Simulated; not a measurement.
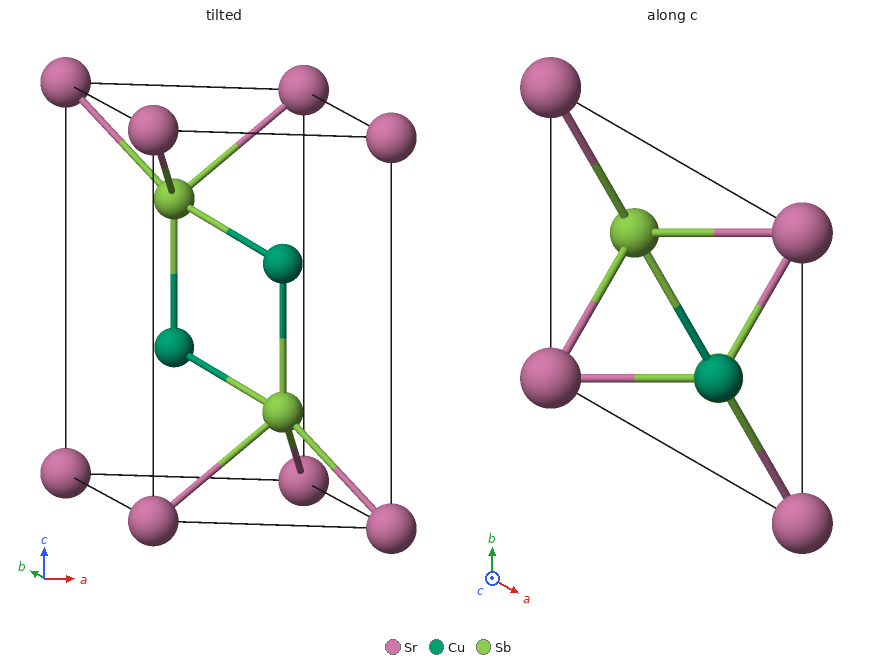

Drawn in the ball-and-stick manner and seen slightly off an axis and along the c axis. Lines trace the edges of the conventional unit cell. Cell: a = 4.49 Å, b = 4.49 Å, c = 7.46 Å, α = 90.00°, β = 90.00°, γ = 120.00°.

Provenance: a generated cell, made by putting these elements into a known structure type (the compound may or may not exist in this form); not relaxed. It went into a calculation with the program.

Characterise what is shown.

The formula is SrCu₂Sb₂. Space group P-3m1 (No. 164), lattice primitive hexagonal. Its structure type: CaAl₂Si₂ type. With Z = 1, the cell contains 1 Sr, 2 Cu, 2 Sb. Each Sr has six Sb in an octahedral arrangement at about 3.2 Å. Around each Cu lie four Sb in a tetrahedral arrangement at about 2.7 to 2.8 Å. About every Sb there are four Cu and three Sr (about 2.7 to 2.8 Å to Cu, 3.2 Å to Sr). With all bonds counted the structure is a three-dimensional framework. Leaving out the bonds to Sr, what remains is CuSb layers parallel to (001).

Run with DFT, PAW plane waves, PBE, spin-orbit and these settings: a kinetic-energy cutoff of 420 eV, k-points about 0.23 Å⁻¹ apart, Fermi-Dirac smearing of 0.1 eV, no moments seeded, so the run stays non-magnetic, spinor wavefunctions.

Is it conducting or gapped at this level?

No gap: in this calculation bands cross the Fermi level.

List the Bader charges.

Sr +1.28 e; Cu +0.03 e; Sb -0.68 e.

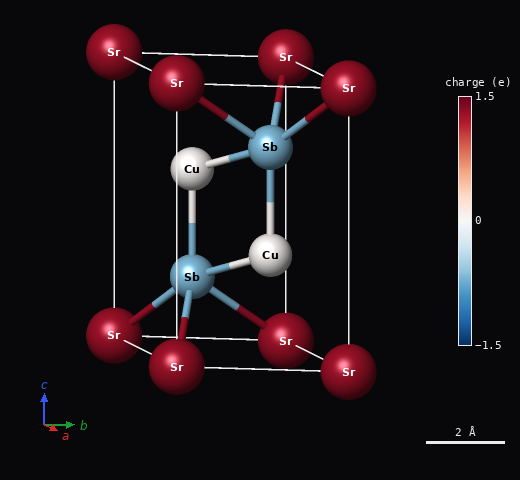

The atoms coloured by those charges. The run's cell of 5 atoms is drawn, so axes and origin can differ from the first picture.

Is the structure in equilibrium?

No. The largest force is 1.70 eV/Å, on Sb. The pressure is -1.9 GPa, so the cell would contract.

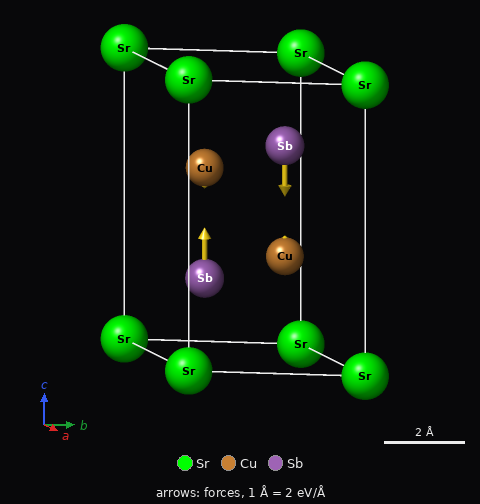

The forces as arrows. The run's cell of 5 atoms is drawn, so axes and origin can differ from the first picture.

Cost: the run behind this (5 atoms in its input) took 89 s (wall time) on 2 threads (processor not recorded). The program was a development build.
